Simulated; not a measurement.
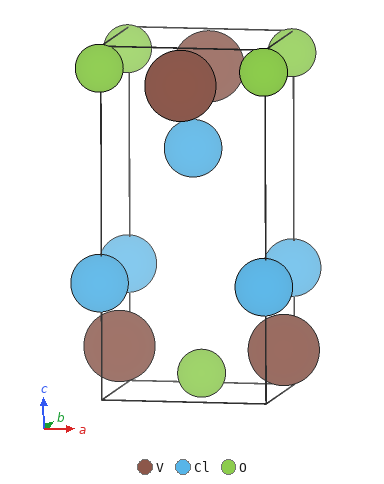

This spheres-only model is shown slightly off an axis. The wireframe shows the simulation cell.

```yaml
crystal:
  lattice:
    - [3.77188, -0.05552, 0.01185]
    - [-0.04847, 3.30094, -0.02381]
    - [0.02479, -0.05708, 8.01228]
  atoms:
    - { symbol: V, position: [0.02610, 0.47945, 0.12637] }
    - { symbol: V, position: [0.48729, 0.98029, 0.89436] }
    - { symbol: Cl, position: [0.98030, 0.04729, 0.32737] }
    - { symbol: Cl, position: [0.47197, 0.51105, 0.68861] }
    - { symbol: O, position: [0.98910, 0.00811, 0.93709] }
    - { symbol: O, position: [0.52616, 0.47525, 0.05537] }
```

Setup: DFT, PAW plane waves, PBE+U; plane waves up to 420 eV, a 5×6×3 grid in reciprocal space, Fermi-Dirac smearing of 0.1 eV, U_eff = 5.60 eV on V d, collinear spins. The state is ferromagnetic.

What charge does Bader's analysis assign to each element?

Answer. V +1.89 to +1.93 e; Cl -0.62 e; O -1.29 e.

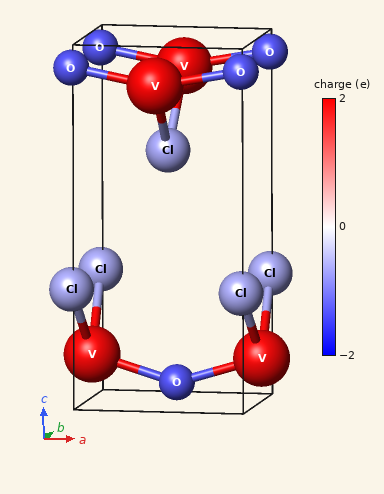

The atoms coloured by those charges.

About the cell: it is a known structure type with the cell strained and the atoms shaken on purpose, and it is unrelaxed. It went into a calculation with the program.

At this level of theory the cell isn't at rest (compressed, at 10 GPa and force components up to 2.3 eV/Å), so its distances can differ from those at equilibrium, the more so the softer the solid, and its magnetic state may change on relaxation.

The run behind this (6 atoms in its input) needed 79 s of wall time on one thread (processor not recorded). The program was a development build.
